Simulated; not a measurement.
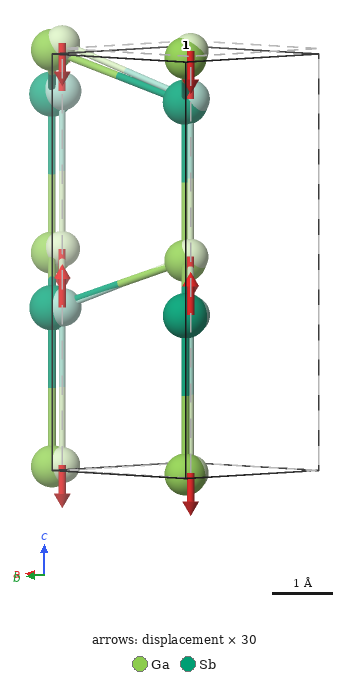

Solid GaSb (built on the wurtzite type) at its r2SCAN-relaxed geometry, drawn pale, and a changed version of it, drawn solid. The red arrows show how the atoms are displaced (without the part that the change of the cell carries along), magnified 30 times. A ball-and-stick model of the cell of the calculation, repeated 2 × 1 × 1 with one cell outlined, seen from a free direction.

Level of theory: DFT, PBE, plane waves, PAW. (plane-wave cutoff 420 eV; k-point mesh 12 × 12 × 4; occupations fermi dirac; smearing width 0.02 eV; no spin polarisation)

> Describe the change and its computed effect.

The cell is strained by −1.3 % along c and +4.0 % across it (volume +6.8 %). The atoms and the free axis were relaxed with r2SCAN under that strain, and this is a single point on that geometry. Some distances before and after: Ga–Sb 2.655 → 2.678 to 2.727 Å. The space group stays P6_3mc (No. 186). The energy rises by 9.6 meV per atom. Pressure: 1.9 GPa before, −1.0 GPa after. The principal stresses (compression positive) are 1.7 GPa along c and −2.3 GPa across it. The largest forces, 0.038 eV/Å, act on Ga and Sb.

Of two timed runs behind this (PBE single point; inputs of 4 atoms), the shorter took 8 s of wall time and the longer 9 s, on 2 threads (processor not recorded). Launch command: `dft run input.yaml --threads 2 --pin off --max-ram 2211MiB --backend cpu --events-out ev --progress --plain --runs-dir out`. The program was a development build.
